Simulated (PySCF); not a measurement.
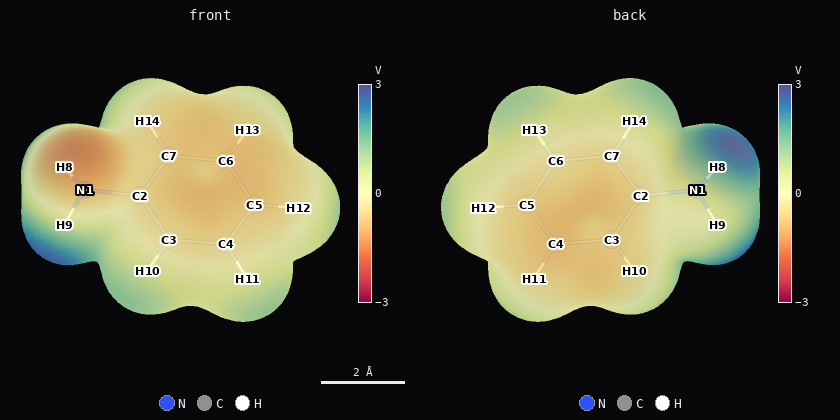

Figure. C$_{6}$H$_{7}$N. The electrostatic potential painted on the density surface at 0.004 e/bohr³, seen from the front and from behind; red is negative and blue positive.

Geometry: PBE0-D3(BJ)/def2-TZVP.

The calculation used PBE0/pcSseg-2, SCF density, gas phase, non-relativistic in PySCF 2.14.0.

```
atom    x (Å)    y (Å)    z (Å)
   N   2.3008  -0.1159   0.1012
   C   0.9183  -0.0472   0.0388
   C   0.2490   1.1391   0.3465
   C  -1.1341   1.1891   0.3370
   C  -1.8841   0.0648   0.0231
   C  -1.2218  -1.1154  -0.2828
   C   0.1609  -1.1770  -0.2761
   H   2.7234  -0.8529  -0.4384
   H   2.7837   0.7614  -0.0004
   H   0.8229   2.0254   0.5977
   H  -1.6308   2.1224   0.5778
   H  -2.9661   0.1081   0.0159
   H  -1.7887  -2.0054  -0.5322
   H   0.6649  -2.1086  -0.5133
```

### Which sites attract a positive test charge, and which a negative one?

A positive charge is drawn to the negative regions and a negative charge to the positive ones. The most negative region (about −1.4 V) lies over N1, the most positive (about +2.7 V) over H8 and H9. N1 is a likely acceptor of a hydrogen bond.

### What dipole moment does the calculation give?

Its dipole moment is 1.66 D.

The PBE0/pcSseg-2 NMR shielding run behind this (14 atoms in its input) took 2.7 min on 2 threads of Intel Xeon at 2.5 GHz, with a peak memory of 2.4 GiB. The host was shared with other jobs.
